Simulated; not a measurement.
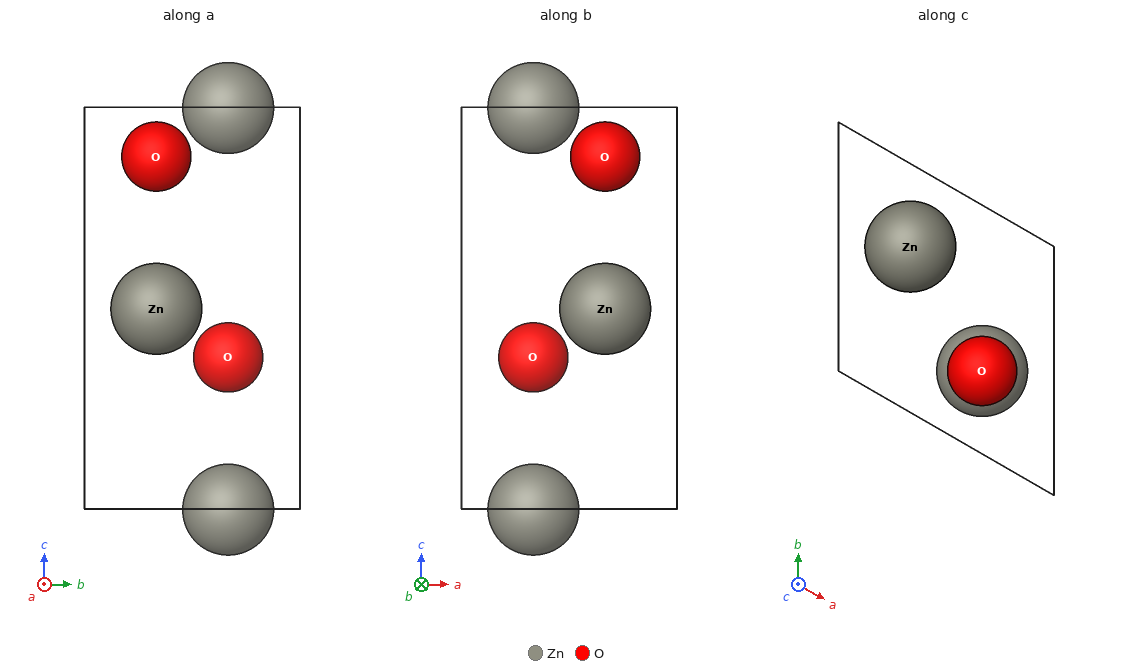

An orthographic spheres-only view of the structure, along the a axis, along the b axis and along the c axis. Lines trace the edges of the conventional unit cell.

Lattice parameters: a = 3.2793 Å, b = 3.2793 Å, c = 5.2939 Å, α = 90.000°, β = 90.000°, γ = 120.000°.

**Express the structure as a CIF with its space group and independent sites, with free fractional coordinates to two decimals.**

```cif
data_structure
_symmetry_space_group_name_H-M 'P 63 m c'
_symmetry_Int_Tables_number 186
_cell_length_a 3.2793
_cell_length_b 3.2793
_cell_length_c 5.2939
_cell_angle_alpha 90.000
_cell_angle_beta 90.000
_cell_angle_gamma 120.000
_cell_volume 49.30
loop_
_atom_site_label
_atom_site_type_symbol
_atom_site_symmetry_multiplicity
_atom_site_Wyckoff_symbol
_atom_site_fract_x
_atom_site_fract_y
_atom_site_fract_z
_atom_site_occupancy
Zn1 Zn 2 b 0.3333 0.6667 0.00 1
O1 O 2 b 0.3333 0.6667 0.38 1
```

The structure comes from a structure type filled with these elements by a generator (whether the compound takes this form wasn't checked). Earlier steps of the study may have refined or changed the cell and positions. The program was used for an electronic-structure calculation on it.

Time and hardware: the run behind this (4 atoms in its input) took 79 s of wall time on one thread of Intel Xeon 6975P-C (Granite Rapids), with a peak memory of 0.62 GiB. Command: `dft run input.yaml --threads 1 --pin off --max-ram 3072MiB --backend cpu --events-out ev --progress --plain --runs-dir out`. The host was shared, and the program was a development build.
